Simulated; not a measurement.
Input file:

```
crystal:
  lattice:
    - [-2.4908294685, 3.9129568381, 3.6859343293]
    - [2.4908294685, -3.9129568381, 3.6859343293]
    - [2.4908294685, 3.9129568381, -3.6859343293]
  atoms:
    - { symbol: Pt, position: [0.75, 0.75, 0.0] }
    - { symbol: Pt, position: [0.25, 0.25, 0.0] }
    - { symbol: Se, position: [0.9195655981, 0.7063955737, 0.6259611718] }
    - { symbol: Se, position: [0.0804344019, 0.2936044263, 0.3740388282] }
    - { symbol: Se, position: [0.5804344019, 0.2063955737, 0.7868299756] }
    - { symbol: Se, position: [0.4195655981, 0.7936044263, 0.2131700244] }
kpoints:
  mp_grid: { grid: [8, 8, 8] }
  band_path:
    path:
      - [0.0, 0.0, 0.0]
      - [0.5, -0.5, 0.5]
      - [0.3513019684, -0.3513019684, 0.6486980316]
      - [-0.3513019684, 0.3513019684, 0.3513019684]
      - [0.4718324524, 0.4718324524, -0.4718324524]
      - [0.5281675476, -0.4718324524, 0.4718324524]
      - [0.0, 0.5, 0.0]
      - [0.25, 0.25, 0.25]
      - [0.5, 0.0, 0.0]
    npoints: 1
hamiltonian:
  xc: r2scan
  dispersion: rvv10
scf:
  occupations: { method: fermi_dirac, width: 0.03 }
  n_extra_bands: 5
output:
  forces: true
  stress: true
  eigenvalues: true
  write_density: true
  write_potential: true
  elf: true
  volumetric_format: npy
```

Run with:

```sh
dft run input.yaml --threads 2 --pin off --max-ram 20275MiB --backend cpu --events-out ev --progress --plain --runs-dir out
```

Below, planes, directions and counts refer to the conventional cell (a = 4.98 Å, b = 7.83 Å, c = 7.37 Å, α = 90.00°, β = 90.00°, γ = 90.00°).

Space group Ibam; a cell that goes back to a database of computed crystals (as listed there, or changed since), not necessarily the ambient phase; started from the SiS2-72 prototype, which need not be the ambient phase.

Theory: DFT, r2SCAN+rVV10, plane waves, PAW.

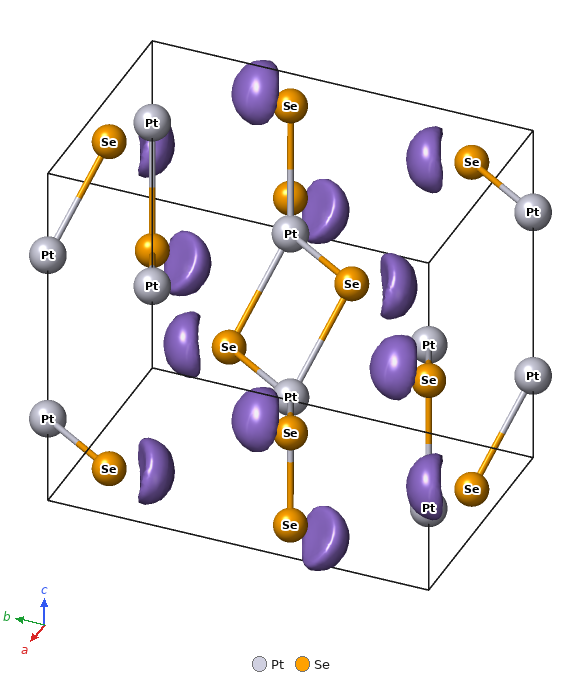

PtSe₂. Isosurface of the ELF at 0.85 (purple), seen at an oblique angle. Core shells and regions of very low density are left out. Sticks mark near contacts.

Where are the electrons localised?

Answer. The ELF exceeds this value in eight lobes on Se, pointing away from the bonds (lone pairs), counted in one cell of 12 atoms. Regions shared between cells count once. Profiles from the grid: Se–Se (2.41 Å): the ELF peaks at about 0.70 between the atoms. Pt–Se (2.44 Å): the ELF is about 0.45 at the midpoint.

The r2SCAN+rVV10 single point behind this (6 atoms in its input) took 39 s on 2 threads of AMD EPYC 7R13 (Zen 3), with a peak memory of 1.6 GiB. The host was shared with other jobs. The program was a development build.
